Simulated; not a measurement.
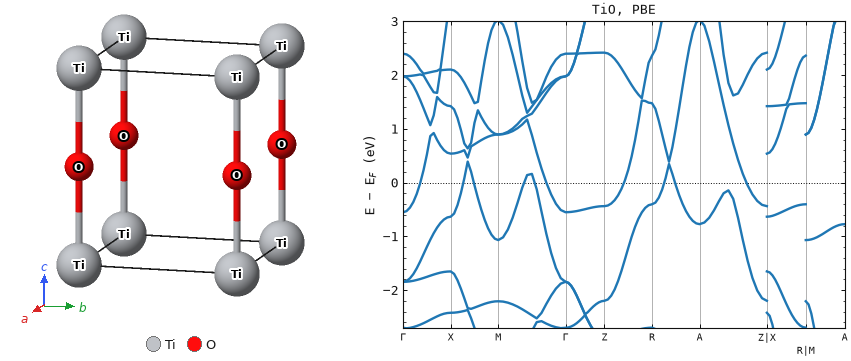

Band structure, beside the structure. Energies are counted from the Fermi level.

This input was run:

```yaml
crystal:
  lattice:
    - [3.00939, 0.0, 0.0]
    - [0.0, 3.00939, 0.0]
    - [0.0, 0.0, 3.68042]
  atoms:
    - { symbol: Ti, position: [0.0, 0.0, 0.0] }
    - { symbol: O, position: [0.0, 0.0, 0.5] }
hamiltonian:
  xc: pbe
  pseudopotentials: { kind: paw }
kpoints:
  mp_grid: { grid: [9, 9, 7] }
  band_path:
    path:
      - [[0.0, 0.0, 0.0], [0.0, 0.5, 0.0], [0.5, 0.5, 0.0], [0.0, 0.0, 0.0], [0.0, 0.0, 0.5], [0.0, 0.5, 0.5], [0.5, 0.5, 0.5], [0.0, 0.0, 0.5]]
      - [[0.0, 0.5, 0.0], [0.0, 0.5, 0.5]]
      - [[0.5, 0.5, 0.0], [0.5, 0.5, 0.5]]
    npoints: 14
scf:
  occupations: { method: fermi_dirac, width: 0.05 }
  n_extra_bands: 6
output:
  forces: true
  stress: true
  eigenvalues: true
  fatbands: true
  write_density: true
  write_potential: true
  elf: true
  volumetric_format: npy
```

System: TiO, space group P4/mmm (No. 123), 2 atoms in the cell.

PBE, built-in PAW, no spin polarisation, no spin-orbit coupling, 9×9×7 k mesh, 420 eV cutoff, Fermi-Dirac smearing of 0.05 eV.

Q: Metal, semiconductor or insulator?

A: A metal: bands cross the Fermi level along this path.

Semilocal functionals often make such compounds metallic where correlation or magnetic order opens a gap, which also shifts bond lengths. The cell was built by a generator and needn't be a form met in nature. Bands are joined in order of energy, so crossings between the computed points show as kinks or gaps.

Time and hardware: the PBE band structure behind this (2 atoms in its input) took 1.9 s (wall time) on 2 threads of Arm Neoverse V2, with a peak memory of 0.32 GiB. Launch command: `dft run input.yaml --threads 2 --pin off --max-ram 5632MiB --backend cpu --events-out ev --progress --plain --runs-dir out`. The host was shared, so the time is rough. The program was a development build.
